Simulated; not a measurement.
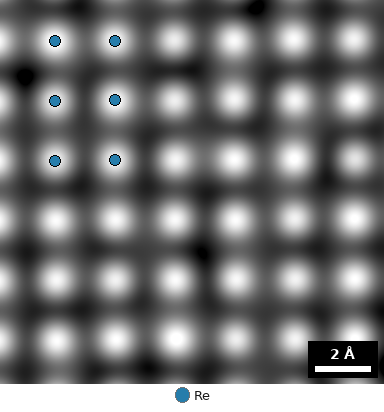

iDPC-like image of Re (Im-3m, No. 229) along [001]. Simulated as the projected potential of neutral atoms (B = 0.5 Å²) blurred by a 0.87 Å probe, the thin-sample limit of integrated differential phase contrast. The display is stretched by a gamma of 0.65; percentages refer to the linear signal. The speckle of an amorphous layer was added. Structure: the input geometry of an electronic-structure calculation (not necessarily at equilibrium); the starting structure was generated, so it need not be a known form of this composition.

Coloured dots in one corner mark the columns of the model.

Q: What can be read from this image?

A: The columns repeat on a square net with a repeat of 2.18 Å (plane group p4mm). All columns are alike (Re). The shortest distance between visible columns is 2.18 Å in projection. Along the beam the structure repeats every 3.09 Å (by the cell; the image doesn't show it).

The PBE single point behind this took 1.6 s of wall time on 2 threads (processor not recorded). The program was a development build.
